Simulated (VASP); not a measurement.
Single-point calculation of YN

System: YN (R-3m, 2 atoms in the cell).
Method: DFT, plane waves, PAW, settings varied from a PBE run (VASP 6.6.1).

The structure was built on a prototype by a generator. The geometry comes from this level: r2SCAN (a point of a series of strains).

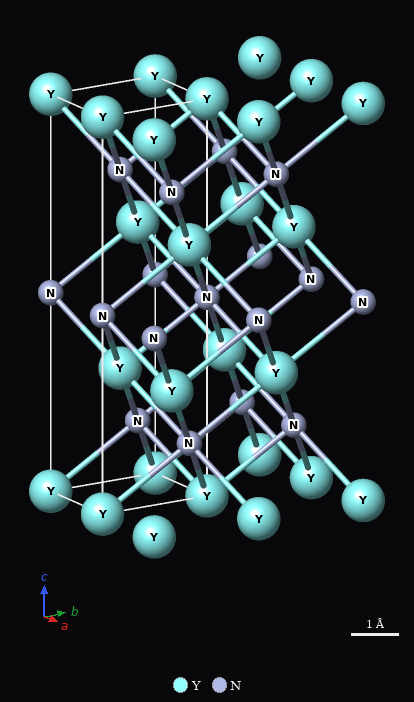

*The input geometry (ball-and-stick view of the cell 3 times as large as that of the calculation, set on its symmetry axes, repeated 2 × 2 × 1, seen slightly off an axis).*

Near neighbours in the crystal (not all of them lie inside the picture): Y has 6 N at 2.42 Å; N has 6 Y at 2.42 Å.

### What the run reported

```json
{"quantity": "outcome", "value": "refused by the program"}
{"quantity": "space group (tolerance 0.01 Å)", "value": "R-3m (166)"}
{"quantity": "hardware", "value": "1 CPU thread, shared host"}
```

### Diagnosis

Some settings of this run were drawn to be unusual or wrong (NELM = 84; ISPIN = 2; MAGMOM = 1.0). The program refused the input: “ERROR: You have set 1 value(s) for MAGMOM; however for spin-polarized calculations (ISPIN=2), MAGMOM has to be a list of NIONS values. NIONS=2 in your calculation. ----> I REFUSE TO CONTINUE WITH THIS SICK JOB ... BYE!!! <----”

### INCAR
```
ENCUT = 520.000000
SIGMA = 0.020000
EDIFF = 1.00e-07
GGA = PE
PREC = Accurate
IBRION = -1
ISIF = 2
ISMEAR = -1
NBANDS = 15
NSW = 0
LASPH = .TRUE.
LCHARG = .FALSE.
LWAVE = .FALSE.
LREAL = .FALSE.
NELM = 84
ISPIN = 2
MAGMOM = 1.0
```

### KPOINTS
```
KPOINTS created by Atomic Simulation Environment
0
Gamma
10 10 10
0 0 0
```

### POSCAR
```
Y  N
 1.0000000000000000
     0.0482133326000000    2.4473005124000000    2.4473005124000000
     2.4473005124000000    0.0482133326000000    2.4473005124000000
     2.4473005124000000    2.4473005124000000    0.0482133326000000
 Y   N
   1   1
Cartesian
  0.0000000000000000  0.0000000000000000  0.0000000000000000
  2.4714071786999994  2.4714071786999994  2.4714071786999994
```

Command:
```bash
mpirun -np 1 vasp_std
```

Run time: the VASP run behind this (2 atoms in its input) lasted 0.9 s of wall time on one MPI rank of Intel Xeon Platinum 8488C. The machine was shared, so the time is rough.
